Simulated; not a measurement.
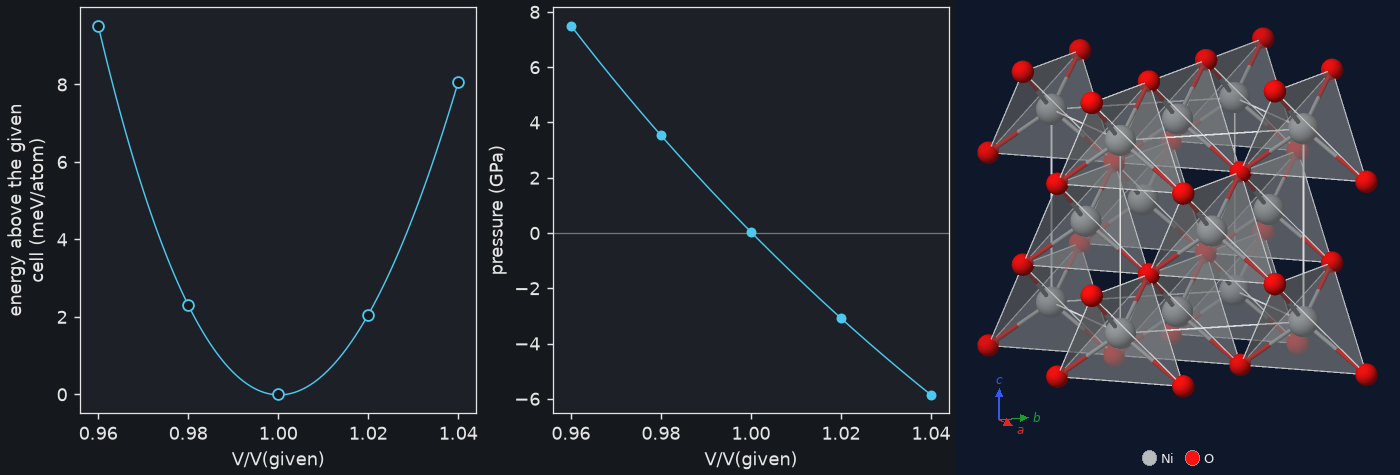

The picture above shows the energy above the given cell and pressure against V/V(given) for NiO, space group F-43m (No. 216) (cell built by us, not taken from a database). The conventional cell is drawn beside the plot.

Cell as given: a = 3.110 Å, b = 3.110 Å, c = 3.110 Å, α = 60.00°, β = 60.00°, γ = 60.00°; 2 atoms.

Method: plane-wave density functional theory, PAW datasets, Gaussian smearing 0.05 eV: equation of state, the given cell scaled in volume with shape and atoms relaxed at each volume (as far as symmetry leaves them free); third-order Birch-Murnaghan fit. Level: PBEsol, collinear spin. The state reached is ferromagnetic.

PAW set soft_2; wave cutoff 420 eV; k mesh 12×12×12; symmetry use detected.

V(given) is 10.63 Å³/atom.

Question: How stiff is the solid, and where is its volume at rest?

Answer: A third-order Birch–Murnaghan fit gives V0 = 10.63 Å³/atom, B0 = 165 GPa and B′ = 4.4.

Question: Read off the course of the pressure.

Answer: It falls from 7.5 GPa at V/V(given) 0.96 to −5.9 GPa at 1.04, and changes sign near 1.00.

Caveats: not tested for a lower state.

Timing: 5 of the runs behind this (inputs of 2 atoms) took 2.9 to 5.5 s of wall time each (median 3 s), on 4 threads (processor not recorded). Launch command: `dft run input.yaml --threads 4 --pin off --max-ram 4096MiB --backend cpu --events-out ev --progress --plain --runs-dir out`. The program was a development build.
